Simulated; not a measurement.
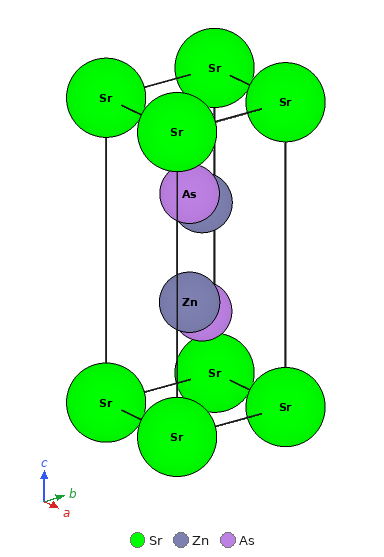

Structure drawing (spheres-only), viewed slightly off an axis. The box is the conventional unit cell; atoms on or close to its faces, edges and corners are drawn wherever they repeat.

SrZn2As2, CaAl₂Si₂ type, space group P-3m1 (No. 164), a = 4.216 Å, b = 4.216 Å, c = 7.267 Å, α = 90.00°, β = 90.00°, γ = 120.00°. The structure was taken from a structure type filled with these elements by a generator (whether the compound takes this form wasn't checked). Earlier steps of the study may have refined or changed the cell and positions. A calculation with the program used it as input.

This one geometry was computed with an electronic-structure code (DFT, plane waves, PAW) at six levels of theory: PBE with spin-orbit coupling, HSE06, r2SCAN, dielectric-dependent PBE0 (fraction 1/eps_inf of PBE), PBE0 and PBE. It was relaxed beforehand with r2SCAN.

Which level gives the highest pressure at this volume, and what does that say about its equilibrium volume?

Highest: PBE with spin-orbit coupling (1.6 GPa), dielectric-dependent PBE0 (fraction 1/eps_inf of PBE) (1.3 GPa) and PBE (1.6 GPa), which points to the largest equilibrium volume. Lowest, with the smallest volume: r2SCAN (0.0 GPa). Levels within 0.5 GPa of each other can't be told apart.

How does the band gap change with the level of theory?

PBE with spin-orbit coupling: a gap of 0.22 eV, indirect, though the smallest direct gap is only 8 meV larger; PBE: a gap of 0.32 eV, indirect, though the smallest direct gap is only 7 meV larger; r2SCAN: a gap of 0.72 eV, indirect, though the smallest direct gap is only 3 meV larger; dielectric-dependent PBE0 (fraction 1/eps_inf of PBE): a gap of 0.73 eV, indirect, though the smallest direct gap is only 6 meV larger; HSE06: a gap of 1.14 eV, indirect, though the smallest direct gap is only 4 meV larger; PBE0: a gap of 1.74 eV, indirect, though the smallest direct gap is only 4 meV larger.

Collect the results in a table.

| level | cutoff (eV) | k-mesh of the run's cell | gap (eV) | pressure (GPa) |
| --- | --- | --- | --- | --- |
| PBE with spin-orbit coupling | 420 | 12×12×4 | 0.22 | 1.6 |
| HSE06 | 420 | 6×6×2 | 1.14 | 0.9 |
| r2SCAN | 500 | 12×12×4 | 0.72 | 0.0 |
| dielectric-dependent PBE0 (fraction 1/eps_inf of PBE) | 420 | 6×6×2 | 0.73 | 1.3 |
| PBE0 | 420 | 6×6×2 | 1.74 | 0.7 |
| PBE | 420 | 12×12×4 | 0.32 | 1.6 |

Gaps are taken on the k-mesh, the band path or extra points of each run.

Time and hardware: 6 timed runs behind this (inputs of 5 atoms) took 12 s to 5.3 min of wall time each (median 1.8 min), on 4 threads of AMD EPYC 7R43 (Zen 3). For example: PBE band structure, 12 s; r2SCAN single point, 19 s; HSE06 single point, 2.7 min; PBE0 single point, 2.7 min. Launch command: `dft run input.yaml --threads 4 --pin off --max-ram 7372MiB --backend cpu --events-out ev --progress --plain --runs-dir out`. The times give a sense of scale, and aren't a controlled comparison. The hosts were shared, and the program was a development build.
